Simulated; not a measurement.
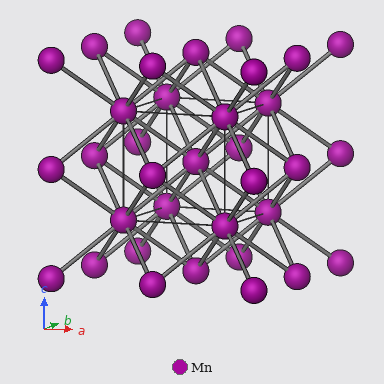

View slightly off an axis, drawn as a ball-and-stick model. Thin lines show the conventional unit cell, with boundary atoms drawn in all their periodic places. Every bond is drawn to its end, so some atoms lie outside the box. Cell: a = 3.11 Å, b = 3.11 Å, c = 3.11 Å, α = 90.00°, β = 90.00°, γ = 90.00°.

It goes back to a structure type filled with this element by a generator (whether the element takes this form wasn't checked). Earlier steps of the study may have refined or changed the cell and positions. A calculation with the program used it as input.

### Explain the picture.

The element is manganese. It belongs to space group Im-3m (No. 229) and has a body-centred cubic lattice. Prototype: body-centred cubic (W type). The cell holds two atoms. Each Mn atom is coordinated by eight Mn in a cubic arrangement at about 2.7 Å. The bonds build a three-dimensional framework.

Method used: DFT r2SCAN, scalar-relativistic, plane waves, PAW. It ran with 500 eV cutoff, k-points about 0.20 Å⁻¹ apart, Gaussian smearing of 0.05 eV, collinear spins.

### Which atoms carry magnetic moments in this run, and how do they order?

The state reached is antiferromagnetic. Sizes: Mn 3.9 μB; net moment 0.0 μB in the run's cell of 2 atoms.

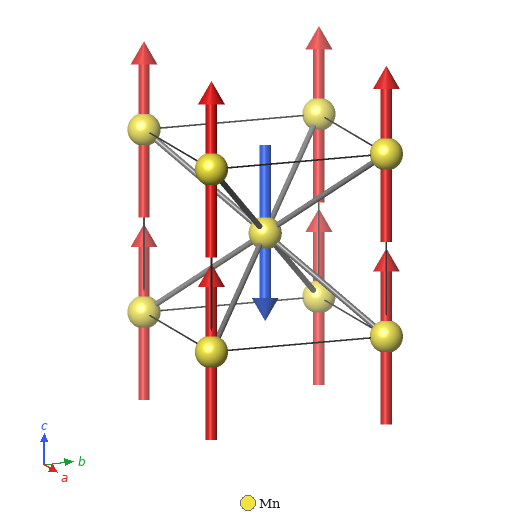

Site moments above 0.25 μB as arrows, small induced ones on non-metal atoms left out (red along the largest or up, blue against, purple across). The run's cell of 2 atoms is drawn in a reduced setting, so axes and origin can differ from the first picture.

### Is the electronic structure metallic or gapped?

No gap: in this calculation bands cross the Fermi level.

### Can this geometry be taken as optimised?

No. All forces vanish to within 0.01 eV/Å. The pressure is -1.0 GPa, so the cell would contract.

Run time: the run behind this (2 atoms in its input, 2 SCF iterations) took 37 s of wall time on 2 threads (processor not recorded). The program was a development build.
